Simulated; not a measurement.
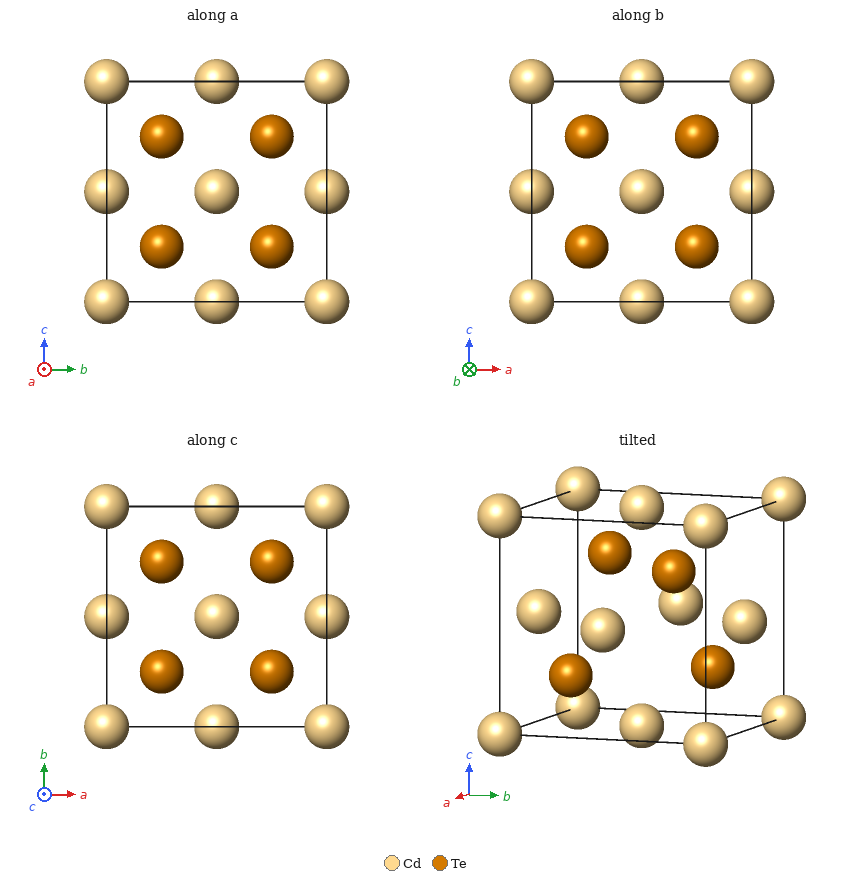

Crystal structure, spheres-only style, seen along the a axis, along the b axis, along the c axis and slightly off an axis. The lines enclose the conventional unit cell; boundary atoms appear with their images.

Lattice parameters: a = 6.513 Å, b = 6.513 Å, c = 6.513 Å, α = 90.00°, β = 90.00°, γ = 90.00°. Put a along x and b in the xy plane.

Give the structure in the form of a POSCAR file.

Answer.
```
Cd Te
1.0
     6.513    0.000    0.000
     0.000    6.513    0.000
     0.000    0.000    6.513
Cd Te
4 4
Direct
  0.0000 0.0000 0.0000
  0.0000 0.5000 0.5000
  0.5000 0.0000 0.5000
  0.5000 0.5000 0.0000
  0.2500 0.2500 0.7500
  0.2500 0.7500 0.2500
  0.7500 0.2500 0.2500
  0.7500 0.7500 0.7500
```

Provenance: a structure type known for this compound. The cell was then strained or its atoms displaced on purpose. An electronic-structure calculation with the program was run on it.

The r2SCAN single point behind this (2 atoms in its input) took 4.4 s of wall time on 4 threads of Arm Neoverse V1, with a peak memory of 0.61 GiB. The host was shared with other jobs. The program was a development build.
